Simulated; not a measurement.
# BiBrO: what the fields show

Input file:

```
crystal:
  lattice:
    - [1.9856157865, 1.1463958088, 10.2159194763]
    - [-1.9856157865, 1.1463958088, 10.2159194763]
    - [0.0, -2.2927916177, 10.2159194763]
  atoms:
    - { symbol: Bi, position: [0.784563954, 0.784563954, 0.784563954] }
    - { symbol: Bi, position: [0.215436046, 0.215436046, 0.215436046] }
    - { symbol: Br, position: [0.6126325236, 0.6126325236, 0.6126325236] }
    - { symbol: Br, position: [0.3873674764, 0.3873674764, 0.3873674764] }
    - { symbol: O, position: [0.139689542, 0.139689542, 0.139689542] }
    - { symbol: O, position: [0.860310458, 0.860310458, 0.860310458] }
kpoints:
  mp_grid: { grid: [6, 6, 6] }
hamiltonian:
  xc: r2scan
  dispersion: rvv10
scf:
  occupations: { method: fermi_dirac, width: 0.03 }
relax:
  f_tol: 0.01
  cell: {}
  max_steps: 120
output:
  write_density: true
  write_potential: true
  elf: true
  volumetric_format: npy
```

Command:

```sh
dft run input.yaml --threads 2 --pin off --max-ram 2211MiB --backend cpu --events-out ev --progress --plain --runs-dir out
```

Below, planes, directions and counts refer to the conventional cell (a = 3.97 Å, b = 3.97 Å, c = 30.07 Å, α = 90.00°, β = 90.00°, γ = 120.00°).

The fields are those of the run's last geometry, not of the input's.

Space group R-3m; a cell that goes back to a database of computed crystals (as listed there, or changed since), not necessarily the ambient phase; started from the YOF-166 prototype, which need not be the ambient phase.

Computed with an electronic-structure code, DFT, r2SCAN+rVV10, plane waves, PAW.

Core electrons are frozen (PAW), and the valence fields are smoothed inside the atomic spheres.

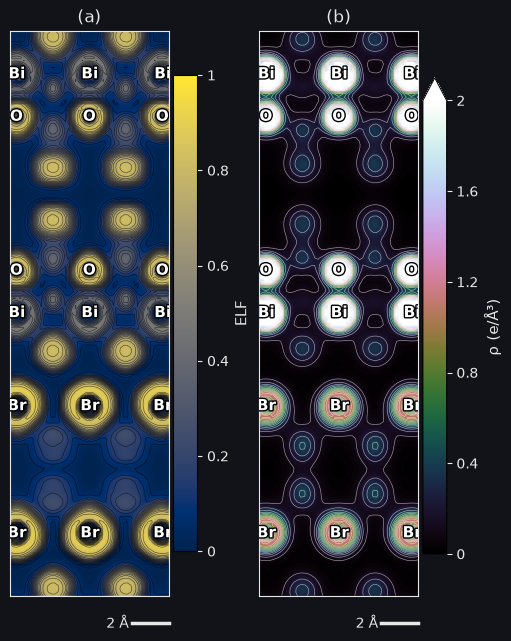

Figure 1. (a) electron localisation function; (b) valence pseudo-density on the (010) plane of the conventional cell.

Q: What does the map show?

A:
- The section cuts through Bi, Br and O sites.
- Bi–O (2.31 Å): ρ at the midpoint is about 0.49 e/Å³; the ELF peaks at about 0.85 in the valence shell of O, 0.6 Å from its nucleus, and drops to about 0.20 between the two atoms (no localised pair shows between them).
- Between the atoms the lowest density in this plane is 0.005 e/Å³.
- The ELF also peaks beside Br, away from the bonds: lone-pair regions.
- The features right at Bi lie inside the PAW spheres, where the map follows smoothed inner orbitals and isn't to be read closely.

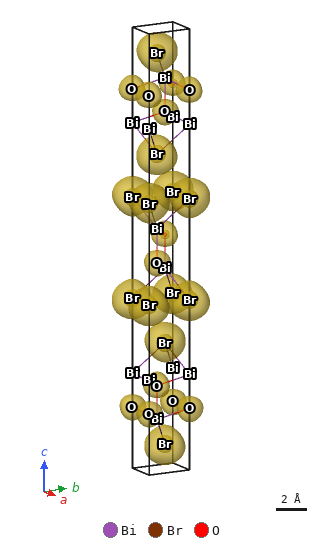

Figure 2. Isosurface of the electron localisation function at 0.65 (yellow), seen slightly off an axis. Only the valence region is drawn (cores and ρ < 0.01 e/Å³ removed). Sticks mark near contacts.

Q: Describe the localisation domains.

A: The ELF exceeds this value in six regions wrapped around Br (the valence shell of each) and six regions wrapped around O (the valence shell of each), counted in one cell of 18 atoms. Regions shared between cells count once. Along the contacts the grid gives the following. Bi–Br (3.02 Å): the ELF is about 0.30 at the midpoint.

Q: Does the calculation make it a metal, or give it a gap?

A: It is gapped, with a Kohn–Sham gap of 2.6 eV at the computed k-points (the band edges may lie off the mesh, which would make the gap smaller).

Cost: the r2SCAN+rVV10 relaxation behind this (6 atoms in its input) needed 4.1 min of wall time on 2 threads of Intel Xeon at 2.5 GHz (Skylake/Cascade Lake), with a peak memory of 1.1 GiB. The host was shared, and the program was a development build.
